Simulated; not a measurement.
**Geometry relaxation of NbN (part 1 of 3)**

The run: geometry relaxation of NbN (P6₃/mmc, 4 atoms in the cell). Method and program: DFT, PBE, PAW with the program's default frozen-core files, scalar-relativistic, no spin polarisation.

The structure was built on a prototype by a generator; it need not be a known phase. Its volume is 0.78 times that of the source entry. It belongs to a series of runs on one base structure; here: NiAs relaxed under pressure, PAW files. Figures and captions count atoms from 1; the log counts them from 0 in places.

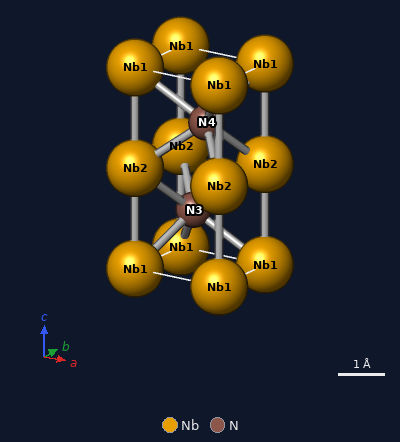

*The input geometry (ball-and-stick view of the cell of the calculation, seen slightly off an axis; atoms are numbered from 1 in the order of the input).*

Near neighbours in the crystal (not all of them lie inside the picture): Nb has 6 N at 2.04 Å and 2 Nb at 2.27 Å; N has 6 Nb at 2.04 Å.

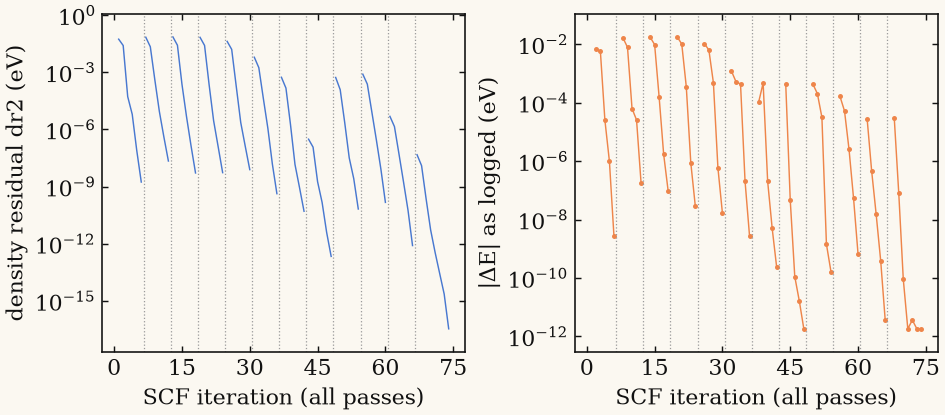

*Convergence of the self-consistent field: density residual dr2 and size of the energy change against the SCF iteration. The dotted lines part the SCF passes of the relaxation: geometry steps, rejected trials and re-solves on a re-selected basis.*

The 12 passes take 6 to 8 iterations each, 74 in all.

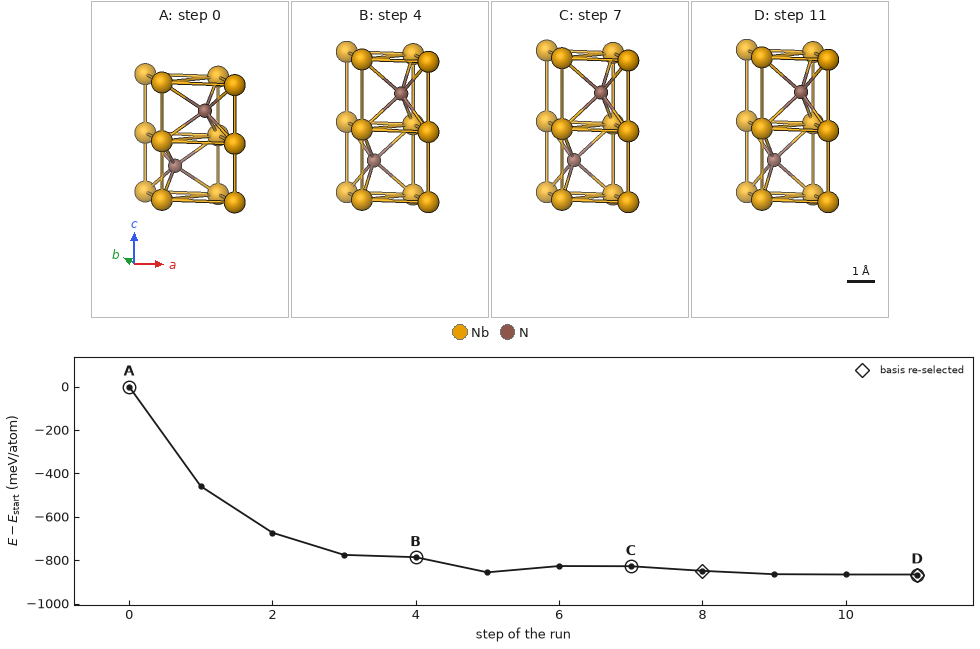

*Frames of the relaxation (ball-and-stick view of the cell of the calculation, seen slightly off an axis) above the curves, on which the letters mark them (the first geometry is step 0 here and step 1 in the log).*

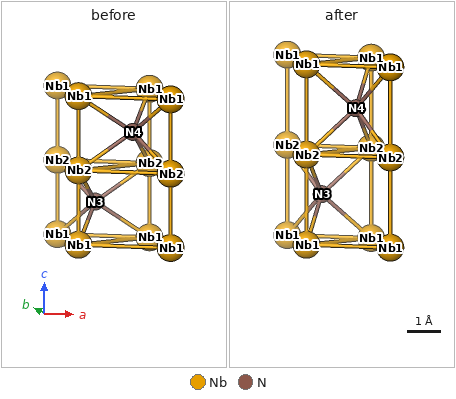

*Before (left) and after (right) the relaxation, at one scale (ball-and-stick view of the cell of the calculation, seen slightly off an axis).*

The energy falls by 866 meV per atom in 9 geometry steps. All forces vanish by symmetry, so only the cell relaxes. The pressure goes from 167.87 to 130.00 GPa. The basis was re-selected once at an unchanged geometry, which shifts the energy a little without any move. No atom moves by more than 0.005 Å relative to the cell. The drawn cell changes as follows: a = b 2.929 → 2.668 Å (−8.9 %), c 4.540 → 5.511 Å (+21.4 %); the volume changes by +0.7 %. Distances before and after: Nb1–Nb2 2.270 → 2.755 Å, Nb1–Nb1 2.929 → 2.668 Å, Nb1–N3 2.037 → 2.066 Å. Among the angles that change: Nb1–N4–Nb2 67.7° → 83.6°, Nb1–N4–Nb1 92.0° → 80.4°, Nb1–N4–Nb2 130.9° → 136.2°. The space group stays P6_3/mmc (No. 194). The energy change given includes the shifts at the re-selections in mid-walk, which come without any move. A last SCF at the same geometry on a re-selected plane-wave basis shifts the energy by −0.1 meV per atom. (Atoms are counted from 1 in the order of the input.)

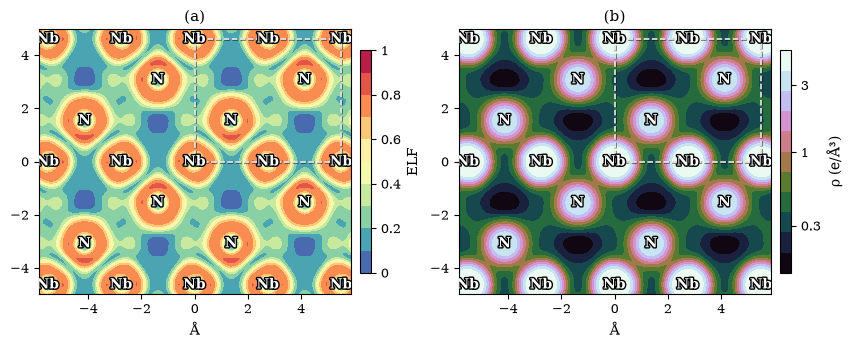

*(a) electron localisation function; (b) valence electron density on the (110) plane of the conventional cell.*

Nb–N (2.07 Å): ρ at the midpoint is about 0.75 e/Å³; the ELF peaks at about 0.80 in the valence shell of N, 0.6 Å from its nucleus, and drops to about 0.20 between the two atoms; no shared pair; the contact is polar. Nb–Nb (2.76 Å): the density is about 0.34 e/Å³ at the midpoint; the ELF is about 0.20 at the midpoint; no shared electron pair. Away from the nuclei the density in this plane falls to 0.14 e/Å³ at its lowest. The strong features right at Nb lie inside the PAW spheres (semicore, d or f shells) and say nothing about bonding. Core electrons are frozen (PAW), so the fields are smoothed inside the atomic spheres.

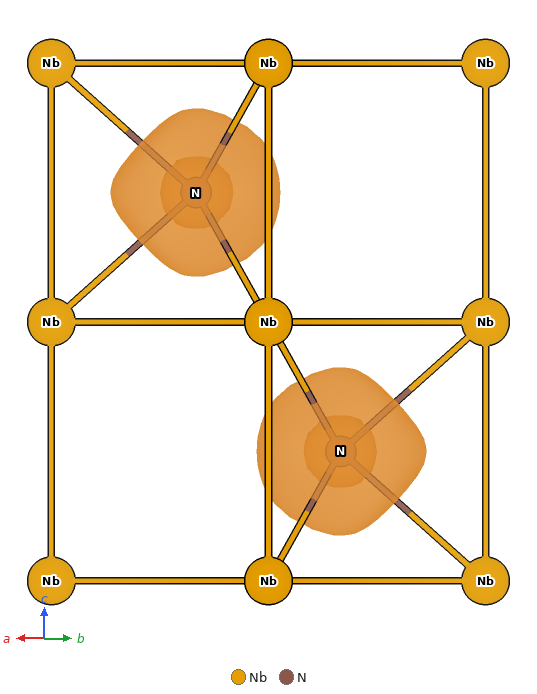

*Isosurface of the electron localisation function at 0.6 (orange), seen along [110]. Only the valence region is drawn (cores and ρ < 0.01 e/Å³ removed). Sticks mark near contacts. The outline is the cell set on symmetry axes.*

Values along the shortest contacts: Nb–N (2.07 Å): the ELF peaks at about 0.80 in the valence shell of N, 0.6 Å from its nucleus, and drops to about 0.20 between the two atoms (no shared pair; the contact is polar). Nb–Nb (2.67 Å): the ELF is about 0.20 at the midpoint (no localised pair between them).

The input and output of the run follow.

The input
```yaml
crystal:
  lattice:
    - [2.9288741215, 0.0, 0.0]
    - [-1.4644370607, 2.5364793937, 0.0]
    - [0.0, 0.0, 4.5397548883]
  atoms:
    - { symbol: Nb, position: [0.0, 0.0, 0.0] }
    - { symbol: Nb, position: [0.0, 0.0, 0.5] }
    - { symbol: "N", position: [0.3333333333, 0.6666666667, 0.25] }
    - { symbol: "N", position: [0.6666666667, 0.3333333333, 0.75] }
kpoints:
  mp_grid: { grid: [11, 11, 6] }
scf:
  occupations: { method: fermi_dirac, width: 0.1 }
hamiltonian:
  xc: pbe
  pseudopotentials: { kind: paw }
output:
  forces: true
  stress: true
  eigenvalues: true
  write_density: true
  write_potential: true
  elf: true
  volumetric_format: npy
relax:
  f_tol: 0.005
  max_steps: 40
  cell: { p_target: 130.0, stress_tol: 0.065 }
```

Run as:
```bash
dft run input.yaml --threads 1 --pin off --max-ram 3584MiB --backend cpu --events-out ev --progress --plain --runs-dir out
```

Output
```
Engine: dft, aarch64-unknown-linux-gnu
Pseudopotentials: kind: paw
Pseudopotential: Nb, paw, valence charge 13, recommended cutoff 420 eV (normal), Nb.paw
Pseudopotential: N, paw, valence charge 5, recommended cutoff 420 eV (normal), N.paw
Functional definition: PBE
  parameter kappa = 0.804
  parameter beta = 0.06672455060314922
  exchange = pbe_x(kappa = kappa, mu = beta*pi^2/3)
  correlation = pbe_c(beta = beta)
Crystal: 4 atoms, lattice volume = 33.726 Å³
Basis set: ecut = 420 eV, 627 PW (Γ), exchange–correlation on 40×40×64 points (8 copies of the dense FFT grid, shifted against one another)
Bands: 22, of which v1, the nominal top of the filled ones, is band 18 counted from 1 (17 counted from 0)
Symmetry: 24 space group operations
Space group: P63/mmc (ITA 194), of the structure as read, at distance tolerance 3.2e-5 Å
k-points: 64 of 726
Non-local potential: Nb, projectors of the file, l = 0: 3, l = 1: 2, l = 2: 2, l = 3: 1
Non-local potential: N, projectors of the file, l = 0: 2, l = 1: 2, l = 2: 1
PAW form: soft (Blöchl's): semilocal exchange-correlation on the pseudo side does not see the compensation charge
PAW one-centre angular grid: Nb, 590 points (default); XC on 64 Gauss nodes
PAW one-centre angular grid: N, 110 points (default); XC on 64 Gauss nodes
Initial density: superposition of atomic densities (neutral atoms: chi_scale 0, normalization atom), corrected by the library's trained network
Initial wavefunctions: pseudopotential atomic-orbital guess
Functional: x = pbe(κ = 0.804, μ = 0.2195149727645171), c = pbe(β = 0.06672455060314922)
SCF iter   1: F=—  HF=-9869.893998 eV  |F-HF|=—  |Δ(HF+E_count)|=         —  Δρ=1.51e-2  dr2=5.51e-2  ethr=1.77e-3  ⟨swp⟩=5.6  Hψ=14497  notcnv=0  defer=18
automatic band count: the SCF goes on with 26 bands, as 22 were too few: the levels above may hold too much charge
preconditioner: auto → none  [metal: Δε(μ)=0.050 eV  Ē_g=21.529 eV  σ=0.100 eV  W_gap=0.12  n_scr=8 (ndim 8)  ℏωp=36.2 eV  f_vac=0.000  D(μ)=1.75/eV (n_scr^D=22)  sad-step TF]
SCF iter   2: F=—  HF=-9869.887194 eV  |F-HF|=—  |Δ(HF+E_count)|=   6.80e-3  Δρ=9.61e-3  dr2=2.56e-2  ethr=1.53e-4  ⟨swp⟩=1.0  Hψ=2176  notcnv=0  defer=22
SCF iter   3: F=—  HF=-9869.881452 eV  |F-HF|=—  |Δ(HF+E_count)|=   5.74e-3  Δρ=7.60e-4  dr2=5.30e-5  ethr=7.11e-5  ⟨swp⟩=2.1  Hψ=2182  notcnv=0  defer=22
SCF iter   4: F=—  HF=-9869.881477 eV  |F-HF|=—  |Δ(HF+E_count)|=   2.52e-5  Δρ=1.32e-4  dr2=6.26e-6  ethr=1.47e-7  ⟨swp⟩=2.1  Hψ=2650  notcnv=0  defer=22
iter 5 did not close the SCF: its close was put off for the readings that it lacked (scf_convergence_deferred on its scf_iter line)
SCF iter   5: F=-9869.881476 eV  HF=-9869.881476 eV  |F-HF|=4.14e-8  |Δ(HF+E_count)|=   9.82e-7  Δρ=1.94e-5  dr2=7.93e-8  ethr=1.74e-8  ⟨swp⟩=2.2  Hψ=2394  notcnv=0  defer=22
SCF iter   6: F=-9869.881476 eV  HF=-9869.881476 eV  |F-HF|=5.09e-10  |Δ(HF+E_count)|=   2.79e-9  Δρ=3.46e-6  dr2=1.74e-9  ethr=2.20e-10  ⟨swp⟩=9.5  Hψ=10582  notcnv=0
SCF 1 converged in 6 iterations: F = -9869.881476 eV  dr2 = 1.74e-9
  greatest PAW one-centre occupation: 0.998 electrons in one spin orbital (limit 2), on the Nb atom at site 1 (counted from 0), in its partial waves of l = 0
relax step   1: F+E_penalty+E_count = -9869.88147609 eV  Δ(F+E_penalty+E_count) = +0.000e0 eV  max|allowed force component| = 7.401e-17 eV/Å  Δτ_max = 0.0000 Å  P = +167.866 GPa  Ω = 33.726 Å³  (6 SCF iters, dr2 threshold 1.00e-7 eV, accepted)
Crystal: 4 atoms, lattice volume = 34.712 Å³
Basis set: ecut = 420 eV, 687 PW (Γ), exchange–correlation on 40×40×64 points (8 copies of the dense FFT grid, shifted against one another)
Bands: 26, of which v1, the nominal top of the filled ones, is band 18 counted from 1 (17 counted from 0)
Initial density: handed on by an earlier stage of this run
Initial wavefunctions: those handed on with the density
iter 1 solved again at ethr=1.92e-4 eV; its pass at ethr=3.10e-3 eV (dr2=6.90e-2 eV) is discarded
SCF iter   1: F=—  HF=-9871.743654 eV  |F-HF|=—  |Δ(HF+E_count)|=         —  Δρ=1.46e-2  dr2=6.97e-2  ethr=1.92e-4  ⟨swp⟩=1.5  Hψ=9643  notcnv=0
preconditioner: auto → Kerker (q_TF=auto, 2.745 Å⁻¹)  [metal: Δε(μ)=0.030 eV  Ē_g=21.194 eV  σ=0.100 eV  W_gap=0.08  n_scr=10 (ndim 8)  ℏωp=35.7 eV  f_vac=0.000  D(μ)=2.14/eV (n_scr^D=22)]
SCF iter   2: F=—  HF=-9871.727168 eV  |F-HF|=—  |Δ(HF+E_count)|=   1.65e-2  Δρ=7.86e-3  dr2=2.20e-2  ethr=1.92e-4  ⟨swp⟩=1.0  Hψ=1664  notcnv=0
SCF iter   3: F=—  HF=-9871.719286 eV  |F-HF|=—  |Δ(HF+E_count)|=   7.88e-3  Δρ=1.17e-3  dr2=4.04e-4  ethr=6.10e-5  ⟨swp⟩=2.8  Hψ=2782  notcnv=0
SCF iter   4: F=—  HF=-9871.719223 eV  |F-HF|=—  |Δ(HF+E_count)|=   6.32e-5  Δρ=2.18e-4  dr2=8.87e-6  ethr=1.12e-6  ⟨swp⟩=2.7  Hψ=2745  notcnv=0
SCF iter   5: F=—  HF=-9871.719197 eV  |F-HF|=—  |Δ(HF+E_count)|=   2.56e-5  Δρ=4.02e-5  dr2=4.06e-7  ethr=2.46e-8  ⟨swp⟩=2.1  Hψ=2374  notcnv=0
SCF iter   6: F=-9871.719197 eV  HF=-9871.719197 eV  |F-HF|=3.07e-10  |Δ(HF+E_count)|=   1.79e-7  Δρ=8.38e-6  dr2=2.21e-8  ethr=1.11e-9  ⟨swp⟩=9.1  Hψ=10423  notcnv=0
SCF 2 converged in 6 iterations: F = -9871.719197 eV  dr2 = 2.21e-8
relax step   2: F+E_penalty+E_count = -9871.71919713 eV  Δ(F+E_penalty+E_count) = -1.838e0 eV  max|allowed force component| = 2.961e-16 eV/Å  Δτ_max = 0.0000 Å  P = +136.871 GPa  Ω = 34.712 Å³  energy of the carried Pulay correction = -3.275e-3 eV  (6 SCF iters, dr2 threshold 4.00e-7 eV, accepted)
Crystal: 4 atoms, lattice volume = 34.578 Å³
Basis set: ecut = 420 eV, 677 PW (Γ), exchange–correlation on 40×40×64 points (8 copies of the dense FFT grid, shifted against one another)
iter 1 solved again at ethr=2.00e-4 eV; its pass at ethr=3.10e-3 eV (dr2=7.19e-2 eV) is discarded
SCF iter   1: F=—  HF=-9872.603008 eV  |F-HF|=—  |Δ(HF+E_count)|=         —  Δρ=1.44e-2  dr2=7.21e-2  ethr=2.00e-4  ⟨swp⟩=1.4  Hψ=9886  notcnv=0
preconditioner: auto → Kerker (q_TF=auto, 2.747 Å⁻¹)  [metal: Δε(μ)=0.063 eV  Ē_g=21.251 eV  σ=0.100 eV  W_gap=0.16  n_scr=10 (ndim 8)  ℏωp=35.7 eV  f_vac=0.000  D(μ)=1.83/eV (n_scr^D=22)]
SCF iter   2: F=—  HF=-9872.585477 eV  |F-HF|=—  |Δ(HF+E_count)|=   1.75e-2  Δρ=8.44e-3  dr2=2.64e-2  ethr=2.00e-4  ⟨swp⟩=1.0  Hψ=1664  notcnv=0
SCF iter   3: F=—  HF=-9872.575732 eV  |F-HF|=—  |Δ(HF+E_count)|=   9.74e-3  Δρ=1.11e-3  dr2=2.37e-4  ethr=7.33e-5  ⟨swp⟩=2.5  Hψ=2686  notcnv=0
SCF iter   4: F=—  HF=-9872.575579 eV  |F-HF|=—  |Δ(HF+E_count)|=   1.53e-4  Δρ=1.71e-4  dr2=4.87e-6  ethr=6.58e-7  ⟨swp⟩=2.6  Hψ=2785  notcnv=0
iter 5 did not close the SCF: its close was put off for the readings that it lacked (scf_convergence_deferred on its scf_iter line)
SCF iter   5: F=-9872.575581 eV  HF=-9872.575581 eV  |F-HF|=8.41e-8  |Δ(HF+E_count)|=   1.70e-6  Δρ=2.97e-5  dr2=1.43e-7  ethr=1.35e-8  ⟨swp⟩=2.5  Hψ=2724  notcnv=0
SCF iter   6: F=-9872.575581 eV  HF=-9872.575581 eV  |F-HF|=2.34e-9  |Δ(HF+E_count)|=   9.30e-8  Δρ=5.16e-6  dr2=5.22e-9  ethr=3.98e-10  ⟨swp⟩=6.3  Hψ=9987  notcnv=0
SCF 3 converged in 6 iterations: F = -9872.575581 eV  dr2 = 5.22e-9
relax step   3: F+E_penalty+E_count = -9872.57558124 eV  Δ(F+E_penalty+E_count) = -8.564e-1 eV  max|allowed force component| = 6.846e-16 eV/Å  Δτ_max = 0.0000 Å  P = +131.815 GPa  Ω = 34.578 Å³  energy of the carried Pulay correction = -2.775e-3 eV  (6 SCF iters, dr2 threshold 4.00e-7 eV, accepted)
Crystal: 4 atoms, lattice volume = 34.077 Å³
Basis set: ecut = 420 eV, 659 PW (Γ), exchange–correlation on 40×40×64 points (8 copies of the dense FFT grid, shifted against one another)
iter 1 solved again at ethr=1.91e-4 eV; its pass at ethr=3.10e-3 eV (dr2=6.86e-2 eV) is discarded
```

Cost: the run behind this (4 atoms in its input) needed 40 s of wall time on one thread of Arm Neoverse V2, with a peak memory of 0.34 GiB. The host was shared with other jobs. The program was a development build.
